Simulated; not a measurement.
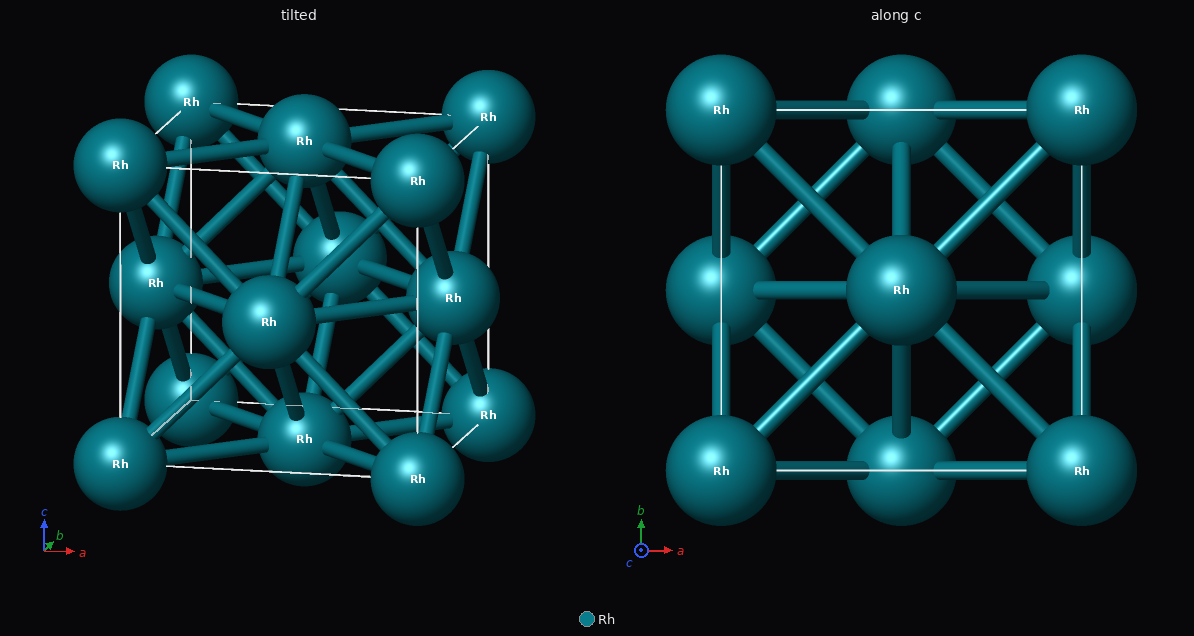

Ball-and-stick representation of a periodic structure, projected slightly off an axis and along the c axis. Thin lines show the conventional unit cell, with boundary atoms drawn in all their periodic places.

Rh, face-centred cubic (Cu type), space group Fm-3m (No. 225), a = 3.830 Å, b = 3.830 Å, c = 3.830 Å, α = 90.00°, β = 90.00°, γ = 90.00°. Provenance: a random cell made by a generator, so it need not be a real form of the element. Earlier steps of the study may have refined or changed the cell and positions. It went into a calculation with the program.

This one geometry was computed with an electronic-structure code (DFT, plane waves, PAW) at three levels of theory: PBE, r2SCAN and PBEsol.

Which level gives the highest pressure at this volume, and what does that say about its equilibrium volume?

Highest: PBE (0.0 GPa), which points to the largest equilibrium volume. Lowest, with the smallest volume: PBEsol (-10.5 GPa). Levels within 0.5 GPa of each other can't be told apart.

How does the band gap change with the level of theory?

All levels give a metal.

Collect the results in a table.

| level | cutoff (eV) | k-mesh of the run's cell | gap (eV) | pressure (GPa) |
| --- | --- | --- | --- | --- |
| PBE | 420 | 24×24×24 | metal | 0.0 |
| r2SCAN | 500 | 24×24×24 | metal | -6.2 |
| PBEsol | 420 | 24×24×24 | metal | -10.5 |

Gaps are taken on the k-mesh, the band path or extra points of each run.

Wall-clock times: PBE single point, 11 s; PBEsol single point, 12 s; r2SCAN single point, 22 s. They ran on one thread of Arm Neoverse V2. Launch command: `dft run input.yaml --threads 1 --pin off --max-ram 2560MiB --backend cpu --events-out ev --progress --plain --runs-dir out`. The times give a sense of scale, and aren't a controlled comparison. The hosts were shared, so the times are rough. The program was a development build.
